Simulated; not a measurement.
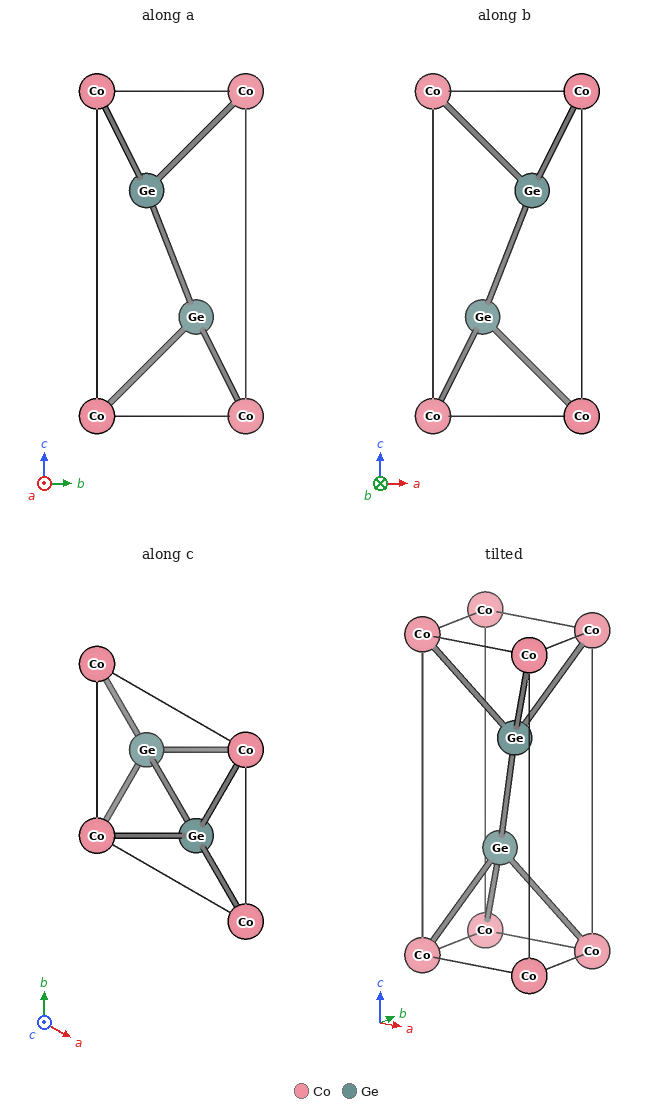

Shown here is a ball-and-stick view of the crystal, taken along the a axis, along the b axis, along the c axis and slightly off an axis. Lines trace the edges of the conventional unit cell.

Lattice parameters: a = 2.880 Å, b = 2.880 Å, c = 5.448 Å, α = 90.00°, β = 90.00°, γ = 120.00°.

Give the structure in the form of a table of Wyckoff sites, with free fractional coordinates to two decimals.

Answer. Space group P-3m1 (No. 164).
```tsv
atom	site	x	y	z
Co	1a	0.00	0.00	0.00
Ge	2d	0.6667	0.3333	0.69
```

The structure comes from a random cell made by a generator, so it need not be a real form of the compound. It was relaxed at fixed volume with DFT PBE, scalar-relativistic, plane waves, PAW.

At this level of theory the run's own cell isn't at rest (compressed, at 19 GPa), so its distances can differ from those at equilibrium, the more so the softer the solid.

Cost: the PBE fixed-volume relaxation behind this (3 atoms in its input) took 21 s of wall time on one thread of AMD EPYC 9R45 (Zen 5), with a peak memory of 0.57 GiB. The host was shared, so the time is rough. The program was a development build.
